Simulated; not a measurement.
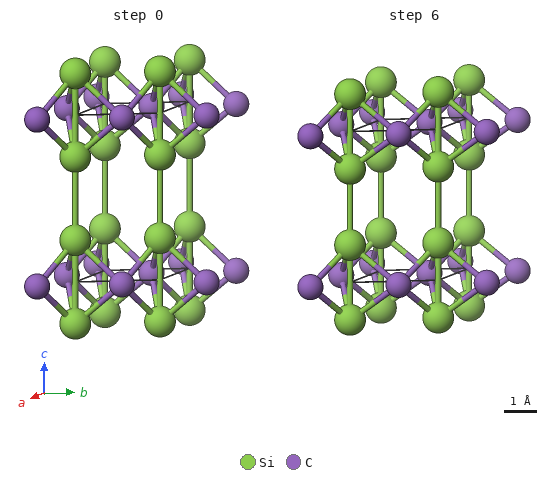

The structure of a crystal of Si₂C (a generated structure, set up in P-6m2) (coarse preliminary run) before (left) and after (right) a relaxation, at one scale.

Style: ball-and-stick. Shown: the cell of the calculation, slightly off an axis.

Theory: DFT PBE, scalar-relativistic, plane waves, PAW. Settings: plane-wave cutoff 420 eV; k-point mesh 6 × 6 × 4; occupations gaussian; smearing width 0.1 eV; no spin polarisation; cell and atoms relaxed; force threshold 0.04 eV/Å; at most 70 steps.

Q: Describe what moved and what it gained.

A: After 5 accepted moves (6 points after the start) the energy has fallen by 189 meV per atom. Largest force component: 1.5 eV/Å at the start, 0.021 eV/Å at the end. Pressure: −2.21 GPa at the start and 0.19 GPa at the end. At 1 point the geometry stayed and the basis and grid were re-selected for the new cell (energy shift of 0.6 meV per atom at most each time). The largest moves relative to the cell, 0.012 Å, are those of Si atoms. C stays in place. The volume changes by −2.0 %, with a = b 2.752 → 2.865 Å (+4.1 %), c 5.394 → 4.880 Å (−9.5 %). Some distances before and after: Si–Si 2.697 → 2.417 Å, Si–Si 2.697 → 2.463 Å, C–Si 2.084 → 2.049 Å. Among the angles between lasting bonds that change: Si–C–Si 80.6° → 72.3°, C–Si–C 82.6° → 88.7°, Si–C–Si 82.6° → 88.7°. The space group stays P-6m2 (No. 187). Cost: 3.7 s on 1 thread of AMD EPYC 9R14 (Zen 4) (shared host), peak memory 0.36 GiB.

Limits of the set-up: the k-point mesh may be coarse for a cell with partly filled bands.
